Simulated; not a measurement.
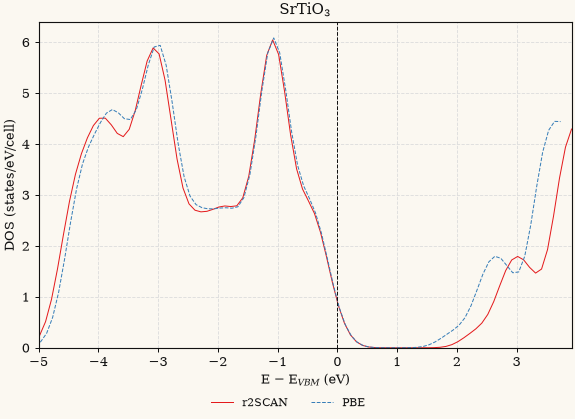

Total densities of states of SrTiO₃ (cubic perovskite type before straining), space group Cmmm (No. 65), 5 atoms in the primitive cell, relaxed with r2SCAN, then under +1 % shear xy strain (a = 3.91 Å, b = 3.91 Å, c = 3.91 Å, α = 90.00°, β = 90.00°, γ = 89.43°), by two methods on the same cell. The DOS curves are built from the levels of the k mesh with Gaussians 0.55 eV wide, which also blur the band edges; ripples of that width can come from the mesh. Each is counted from its own valence-band top.

**How do the methods compare?**

r2SCAN gives a gap of 2.24 eV and PBE gives a gap of 1.86 eV.

Settings. r2SCAN: built-in PAW set, no spin polarisation, no spin-orbit coupling, 6×6×6 k mesh, 500 eV cutoff, fixed occupations. PBE: built-in PAW set, no spin polarisation, no spin-orbit coupling, 6×6×6 k mesh, 420 eV cutoff, Fermi-Dirac smearing of 0.02 eV.

Gaps are the smallest over all k points computed. The cell is at 4 GPa in PBE and 0 GPa in r2SCAN. LDA, GGA and most meta-GGA functionals understate gaps. The cell was built by a generator and needn't be a form met in nature. r2SCAN: the PAW data sets were made with another functional.

Wall time of the runs with 5 atoms in the input: PBE single point, 5.1 s; r2SCAN single point, 11 s. They ran on 2 threads (processor not recorded). Each time covers all that its run computed. The program was a development build.
